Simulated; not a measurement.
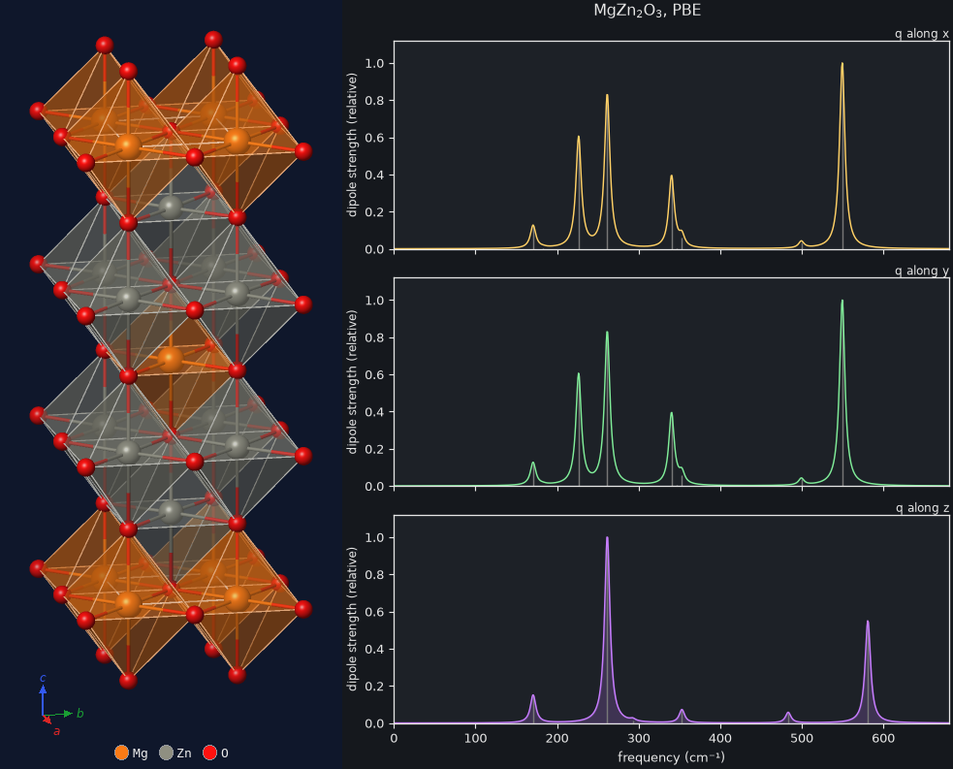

The plot gives the computed polar optical modes, transverse and longitudinal, for each direction of approach to the zone centre for MgZn₂O₃, space group I4/mmm (No. 139) (cell built by us, not taken from a database). Lines are broadened by Lorentzians of 8 cm⁻¹ full width; each panel is scaled to its strongest line. The conventional cell is drawn beside the plot.

Starting cell:
```xyz
6
Lattice="-1.5244 1.5244 6.4481 1.5244 -1.5244 6.4481 1.5244 1.5244 -6.4481" Properties=species:S:1:pos:R:3 pbc="T T T"
Mg    0.0000    0.0000    0.0000
Zn    0.0000    0.0000    8.6062
Zn    0.0000    0.0000    4.2900
O     0.0000    0.0000   10.7633
O     0.0000    0.0000    6.4481
O     0.0000    0.0000    2.1329
```

Calculation: optical phonons of an insulator on the approach to the zone centre along x, y and z with the field of polar modes, imaginary frequencies are negative; plane waves with PAW datasets. Level: PBE, no spin polarisation.

wave cutoff 420 eV; k mesh 12×12×12; occupations fixed; pressure 0 GPa.

Where do the polar lines stronger than 2 % of the strongest lie for each direction?

Answer. Along x the polar lines lie at 170.7, 226.5, 261.6, 340.4, 353.1, 499.5, 549.6 cm⁻¹; along y the polar lines lie at 170.7, 226.5, 261.6, 340.4, 353.1, 499.5, 549.6 cm⁻¹; along z the polar lines lie at 170.7, 261.6, 353.1, 483.4, 581.0 cm⁻¹.

A run of the PBE phonon calculation behind this needed 8.3 min on 4 threads of Intel Xeon 6975P-C (Granite Rapids), with a peak memory of 3.9 GiB. Command: `dft run input.yaml --threads 4 --pin off --max-ram 8192MiB --backend cpu --events-out ev --progress --plain --runs-dir out`. The host was shared with other jobs. The program was a development build.
